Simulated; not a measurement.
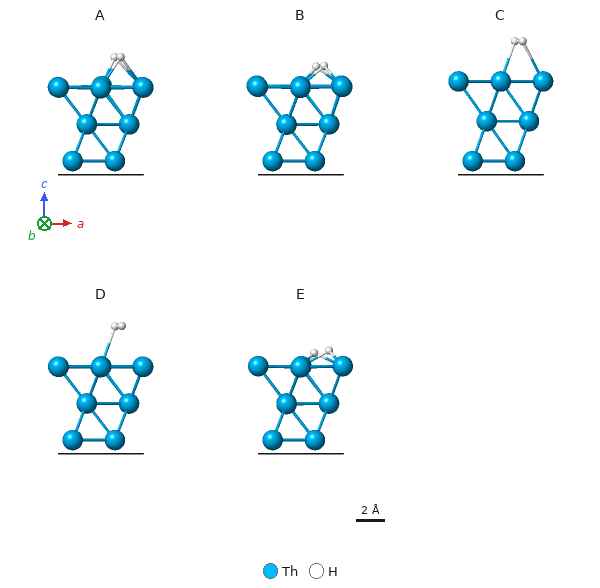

5 geometries from one constrained relaxation of a slab of composition Th₆H, in shuffled order. The picture is a ball-and-stick view of the cell of the calculation, outlined in the plane, without the vacuum, seen along the b axis.

It is H2 on Th(111), set down by a guess. The run was meant to prepare an end point of a later path (dissociation) calculation, from a guessed geometry. 4 atoms are held fixed.

The calculation used DFT LDA, scalar-relativistic, plane waves, PAW. Set-up: plane-wave cutoff 420 eV; k-point mesh 4 × 4 × 1; occupations gaussian; smearing width 0.1 eV; no spin polarisation; atoms relaxed in a fixed cell; force threshold 0.03 eV/Å; at most 60 steps.

### Order the frames from highest to lowest energy.

C, D, A, B, E. They are steps 0, 4, 8, 12, 18, at +2.480 eV per cell of the calculation, +1.820 eV per cell of the calculation, +1.573 eV per cell of the calculation, +0.915 eV per cell of the calculation relative to the last. Over 17 accepted moves (18 points after the start) the energy falls by 2.480 eV per cell of the calculation. The largest force component left free by the constraints goes from 0.67 to 0.023 eV/Å. The line search rejected the trial step at point 17 of the run, counted from 0. The largest moves, 2.46 Å, are those of H atoms. Largest moves by element: H 2.46 Å, Th 0.51 Å. The cell doesn't change. Some distances before and after: H–Th 4.252 → 2.309 Å, H–Th 3.831 → 2.283 Å, H–H 0.780 → 2.202 Å, H–Th 3.635 → 2.322 Å. New near contacts form, among them: H–Th (3.48 → 2.34 Å), H–Th (3.64 → 2.32 Å), H–Th (3.83 → 2.28 Å), H–Th (4.25 → 2.31 Å). Near contacts open, among them: H–H (0.78 → 2.20 Å). Cost: 4.2 min on 4 threads of Intel(R) Xeon(R) Platinum 8259CL CPU @ 2.50GHz (Skylake/Cascade Lake) (shared host), peak memory 2 GiB.

Limits of the set-up: the periodic images lie only 7.2 Å apart, so the values are limited by the cell's size.
